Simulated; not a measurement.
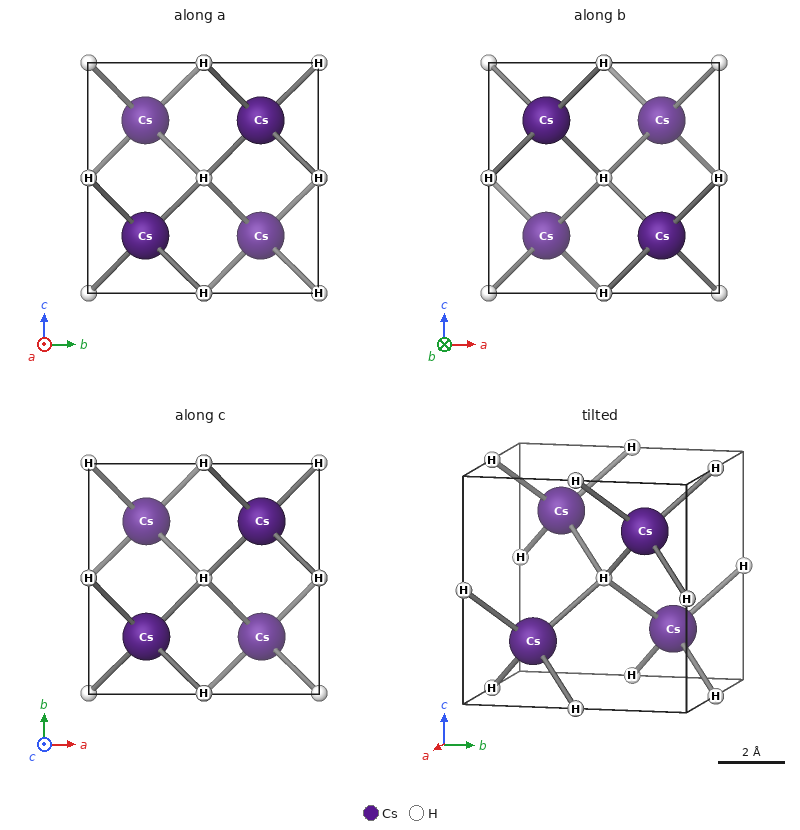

A ball-and-stick rendering, viewed along the a axis, along the b axis, along the c axis and slightly off an axis. Atoms at the boundary of the drawn cell (a repeat of the simulation cell) (the box) are drawn once for each face, edge or corner they touch.

Lattice parameters: a = 6.9996 Å, b = 6.9996 Å, c = 6.9996 Å, α = 90.000°, β = 90.000°, γ = 90.000°.

Q: Set out the cell and atoms as a CIF in P1 with every atom of the cell, with free fractional coordinates to two decimals.

A:
```cif
data_structure
_symmetry_space_group_name_H-M 'P 1'
_symmetry_Int_Tables_number 1
_cell_length_a 6.9996
_cell_length_b 6.9996
_cell_length_c 6.9996
_cell_angle_alpha 90.000
_cell_angle_beta 90.000
_cell_angle_gamma 90.000
_cell_volume 342.94
loop_
_atom_site_label
_atom_site_type_symbol
_atom_site_fract_x
_atom_site_fract_y
_atom_site_fract_z
_atom_site_occupancy
Cs1 Cs 0.25 0.75 0.25 1
H1 H 0.00 0.50 0.00 1
Cs2 Cs 0.75 0.75 0.75 1
H2 H 0.50 0.50 0.50 1
Cs3 Cs 0.75 0.25 0.25 1
H3 H 0.50 0.00 0.00 1
Cs4 Cs 0.25 0.25 0.75 1
H4 H 0.00 0.00 0.50 1
```

Starting structure: a structure type filled with these elements by a generator (whether the compound takes this form wasn't checked). The cell was then strained or its atoms displaced on purpose. An electronic-structure calculation with the program was run on it.

The run behind this (2 atoms in its input) took 8.3 s (wall time) on one thread of Intel Xeon 6975P-C (Granite Rapids). Command: `dft run input.yaml --threads 1 --pin off --max-ram 2048MiB --backend cpu --events-out ev --progress --plain --runs-dir out`. The host was shared, so the time is rough. The program was a development build.
